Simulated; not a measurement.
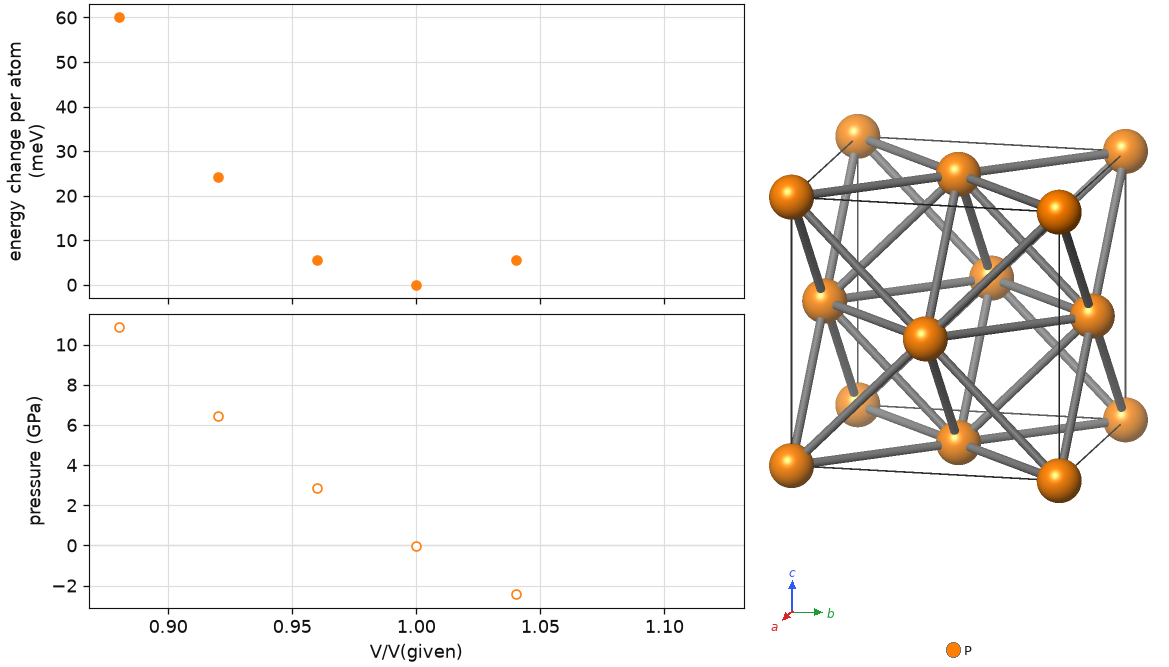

Plotted: energy change per atom and pressure against V/V(given) for P, space group Fm-3m (No. 225). The conventional cell is drawn beside the plot.

The given structure:
```yaml
crystal:
  lattice:
    - [0.00000, 2.03169, 2.03169]
    - [2.03169, 0.00000, 2.03169]
    - [2.03169, 2.03169, 0.00000]
  atoms:
    - { symbol: P, position: [0.00000, 0.00000, 0.00000] }
```

Method: plane-wave DFT, scalar-relativistic PAW made under PBE with cores redone for the functional, no dispersion; the given relaxed cell is scaled uniformly, energy at zero smearing counts from the unscaled cell, pressure at the given Fermi-Dirac smearing is positive in compression. Level: BLYP, no spin polarisation.

wave cutoff 420 eV; smearing width 0.1 eV; k mesh 15×15×15.

V(given) is 16.77 Å³/atom.

The points at V/V(given) 1.08 and 1.12 are left out of the plot. What values does the calculation give there?

```
V/V(given)  energy change per atom (meV)  pressure (GPa)
      1.08                         20.30           -4.47
      1.12                         43.03           -6.16
```

Run times: 7 timed runs behind this (BLYP equation of state) took 0.56 to 0.89 s of wall time each (median 0.74 s), on 2 threads of Intel Xeon Platinum 8488C (Sapphire Rapids). The hosts were shared with other jobs. The program was a development build.
